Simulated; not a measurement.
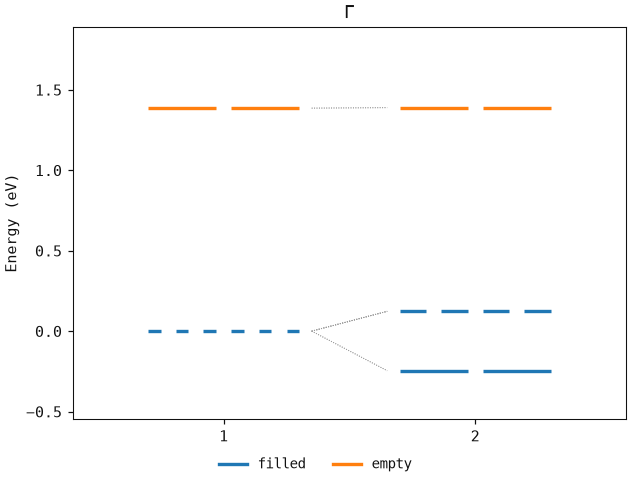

Levels at Γ, each bar one state with spin counted. Zero is the valence top without spin-orbit coupling, and the two sets are aligned on the mean of the six top valence states at Γ.

System: zincblende ZnSe, space group F-43m, 2 atoms in the primitive cell, relaxed with r2SCAN, then under +4 % hydrostatic strain; cubic a = 5.891 Å. Run without spin-orbit coupling: r2SCAN, built-in PAW set, 8×8×8 k mesh, 500 eV cutoff, fixed occupations. Run with it: r2SCAN, built-in PAW set, 8×8×8 k mesh, 500 eV cutoff, Fermi-Dirac smearing of 0.02 eV. Neither carries moments.

Which column includes spin-orbit coupling?

Column 2: it splits levels that are degenerate in column 1.

How does spin-orbit coupling split the valence top at Γ?

The threefold valence top at Γ (six states with spin) splits into a fourfold level on top and a twofold one 0.37 eV below it, the split-off level.

What happens to the direct gaps?

The vertical gap goes from 1.39 to 1.27 eV at Γ. A third of the splitting is 0.12 eV, which accounts for the change at Γ: the fourfold level rises by about that much.

And the smallest gap over all k points computed?

It narrows from 1.39 eV (valence top at Γ, conduction bottom at Γ) to 1.27 eV.

The PAW data sets were made with another functional. LDA, GGA and most meta-GGA functionals understate gaps.

Of two timed runs behind this (inputs of 2 atoms), the shorter took 3.1 s of wall time and the longer 13 s, on 2 threads of AMD EPYC 7R13 (Zen 3), plus one NVIDIA H100 GPU for one of the runs. Of these: r2SCAN single point, 3.1 s on 2 threads. The hosts were shared with other jobs. The program was a development build.
